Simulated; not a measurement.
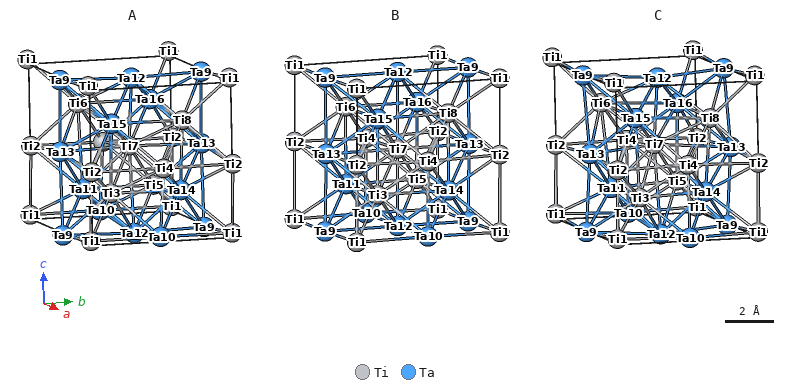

3 geometries from one relaxation of a crystal of TaTi (a generated structure, set up in P1) (coarse preliminary run), in shuffled order. The picture is a ball-and-stick view of the cell of the calculation, seen slightly off an axis.

Case: elements placed on the bcc lattice at random.

Theory: DFT PBE, scalar-relativistic, plane waves, PAW. Settings: plane-wave cutoff 420 eV; k-point mesh 2 × 2 × 2; occupations gaussian; smearing width 0.1 eV; mesh shifted by (0.5, 0.5, 0.5); no spin polarisation; cell and atoms relaxed; force threshold 0.04 eV/Å; at most 50 steps.

Question: Order the frames from highest to lowest energy.

Answer: B, C, A. They are steps 0, 6, 20, at +43.1 meV per atom, +14.7 meV per atom relative to the last. The atom that moves furthest relative to the cell is Ti7 (0.28 Å along [−1 0 1]). By element the largest moves are Ti 0.28 Å, Ta 0.22 Å. Cell: a 6.585 → 6.636 Å (+0.8 %), b 6.585 → 6.544 Å (−0.6 %), c 6.585 → 6.635 Å (+0.8 %), α 90.0° → 91.4°, β 90.0° → 92.1°, γ 90.0° → 91.5°. Volume +0.7 %. Near-neighbour distances that change, for instance: Ti1–Ta9 3.259 → 3.701 Å, Ti8–Ta16 3.226 → 3.632 Å, Ti7–Ta12 3.306 → 3.706 Å, Ti2–Ta13 3.296 → 3.693 Å. The space group stays P1 (No. 1). After 15 accepted moves (20 points after the start) the energy has fallen by 43.1 meV per atom. Largest force component: 0.25 eV/Å at the start, 0.021 eV/Å at the end. The pressure goes from 0.04 to −0.04 GPa. The line search rejected the trial steps at points 2, 8, 11, 16 of the run, counted from 0. At 1 point the geometry stayed and the basis and grid were re-selected for the new cell (energy shift of 0.1 meV per atom at most each time). Cost: 2.5 min on 4 threads of Arm Neoverse V1, with other jobs on the host, peak memory 0.93 GiB.

Limits of the set-up: the k-point mesh is coarse for a cell with partly filled bands.
